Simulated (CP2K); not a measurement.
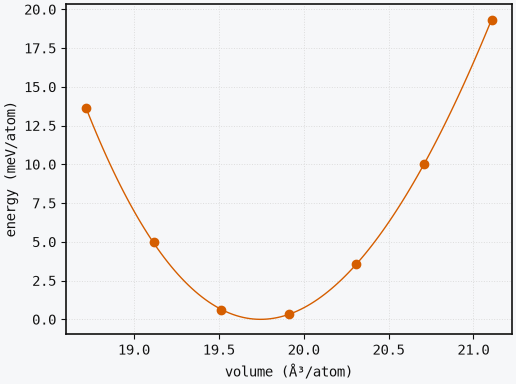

Plotted: energy against volume for Ge, space group Pm-3m (No. 221).

The given structure:
```cif
data_structure
_symmetry_space_group_name_H-M 'P 1'
_symmetry_Int_Tables_number 1
_cell_length_a 2.7105
_cell_length_b 2.7105
_cell_length_c 2.7105
_cell_angle_alpha 90.000
_cell_angle_beta 90.000
_cell_angle_gamma 90.000
_cell_volume 19.91
loop_
_atom_site_label
_atom_site_type_symbol
_atom_site_fract_x
_atom_site_fract_y
_atom_site_fract_z
_atom_site_occupancy
Ge1 Ge 0.00000 0.00000 0.00000 1
```

Computed with CP2K 2026.2: DFT in Gaussian orbitals with a plane-wave density, no spin polarisation; energies at scaled volumes of the given cell, shape and fractions fixed, counted from the fit's minimum, third-order Birch-Murnaghan fit. Level: PBEsol.

- k mesh: 10×10×10
- occupations: Fermi–Dirac
- smearing width: 0.05 eV
- potentials: GTH PBE with UZH TZVP basis
- density cutoff: 6123 eV
- program settings: ngrids 4, basis sets Ge TZVP-MOLOPT-PBE-GTH-q4, cutoff ry 450 Ry, rel cutoff ry 60 Ry

From this curve and the settings, what does the calculation give for the pressure at the same points?

The pressure falls from 4.39 GPa at volume 18.72 Å³/atom to −4.27 GPa at 21.11 Å³/atom, and changes sign near 19.75 Å³/atom.

```tsv
volume (Å³/atom)	pressure (GPa)
18.72	4.39
19.12	2.61
19.51	0.91
19.91	-0.62
20.31	-1.98
20.71	-3.19
21.11	-4.27
```

Run time: the PBEsol equation of state behind this took 37 s on one thread of Arm Neoverse V2. The host was shared, so the time is rough.
